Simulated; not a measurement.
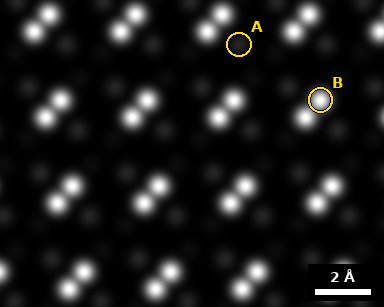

Z-contrast image of LiNbO2 (P4/nmm, No. 129) along [111]. Simulated incoherent Z contrast: every atom adds Z^1.8 spread by a probe of 0.51 Å full width; channelling and multiple scattering are left out. The display is stretched by a gamma of 0.65; percentages refer to the linear signal. Structure used: coordinates from a relaxation with the program, DFT PBE, scalar-relativistic, plane waves, PAW; the starting structure was generated, so it need not be a known form of this composition.

```cif
data_structure
_symmetry_space_group_name_H-M 'P4/nmm:1'
_symmetry_Int_Tables_number 129
_cell_length_a 3.3620
_cell_length_b 3.3620
_cell_length_c 8.5307
_cell_angle_alpha 90.000
_cell_angle_beta 90.000
_cell_angle_gamma 90.000
_cell_volume 96.42
loop_
_atom_site_label
_atom_site_type_symbol
_atom_site_symmetry_multiplicity
_atom_site_Wyckoff_symbol
_atom_site_fract_x
_atom_site_fract_y
_atom_site_fract_z
_atom_site_occupancy
Li1 Li 2 c 0.50000 0.00000 0.59641 1
Nb1 Nb 2 c 0.50000 0.00000 0.15216 1
O1 O 2 c 0.50000 0.00000 0.37184 1
O2 O 2 a 0.00000 0.00000 0.00000 1
```

**Which atoms make up the marked columns?**

A: O (1 O per 9.77 Å along the beam; about 5 % of the brightest peak). B: Nb + O (1 Nb and 1 O per 9.77 Å along the beam; the brightest kind). Brightness is counted from the darkest point of the image.

The PBE cell relaxation behind this (8 atoms in its input) took 3.1 min on one thread of AMD EPYC (Zen 3), with a peak memory of 0.59 GiB. Command: `dft run input.yaml --threads 1 --pin off --max-ram 2560MiB --backend cpu --events-out ev --progress --plain --runs-dir out`. The host was shared, so the time is rough. The program was a development build.
